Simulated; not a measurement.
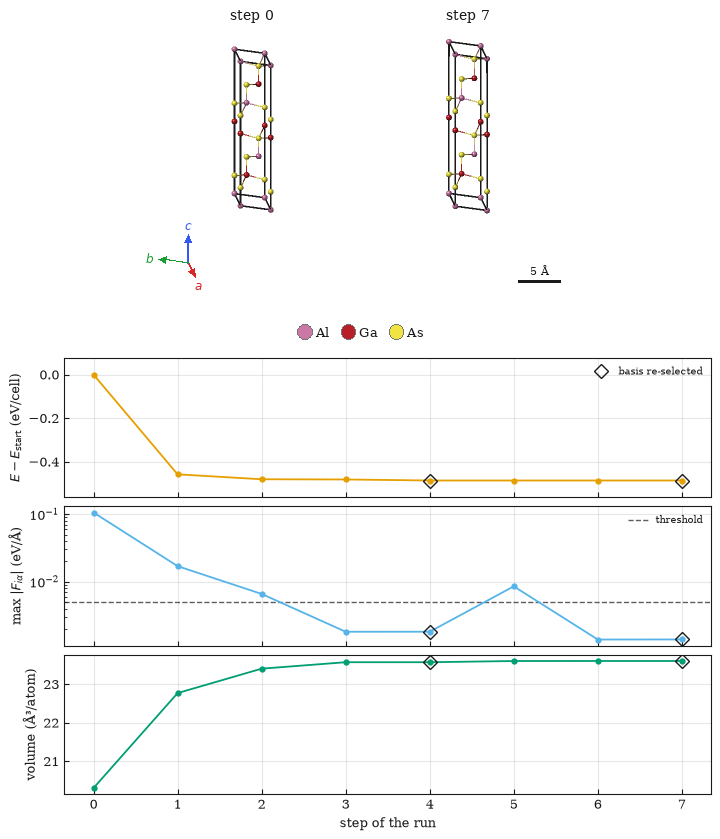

First and last geometry of a relaxation of crystalline AlGaAs₂ (a generated structure, set up in R3m), with the history of the run. A ball-and-stick model of the conventional cell (3 times the calculation's cell), seen from a free direction. Lengths and directions refer to the drawn axes.

Computed with DFT, PBE, plane waves, PAW. Settings: plane-wave cutoff 420 eV; k-point mesh 8 × 8 × 8; occupations fermi dirac; smearing width 0.02 eV; no spin polarisation; cell and atoms relaxed; force threshold 0.005 eV/Å.

**Read the history and describe the run.**

It converged. After 5 accepted moves (7 points after the start) the energy has fallen by 0.486 eV per cell of the calculation. The largest force component goes from 0.11 to 0.0014 eV/Å. The pressure goes from 13.50 to 0.00 GPa. The SCF was repeated twice at an unchanged geometry on a basis and grid sized afresh for the cell, which shifted the energy by 4.7 meV per cell of the calculation at most. The largest move relative to the cell is that of an As atom, 0.009 Å along +c. By element the largest moves are As 0.009 Å, Al 0.005 Å, Ga 0.003 Å. The drawn cell changes as follows: a = b 3.858 → 4.057 Å (+5.2 %), c 18.902 → 19.868 Å (+5.1 %); the volume changes by +16.2 %. Some distances before and after: As–Ga 2.363 → 2.488 Å, Al–As 2.363 → 2.480 Å. The space group stays R3m (No. 160). The run took 54 s on 2 threads of Arm Neoverse V1, on a shared host, peak memory 0.45 GiB.
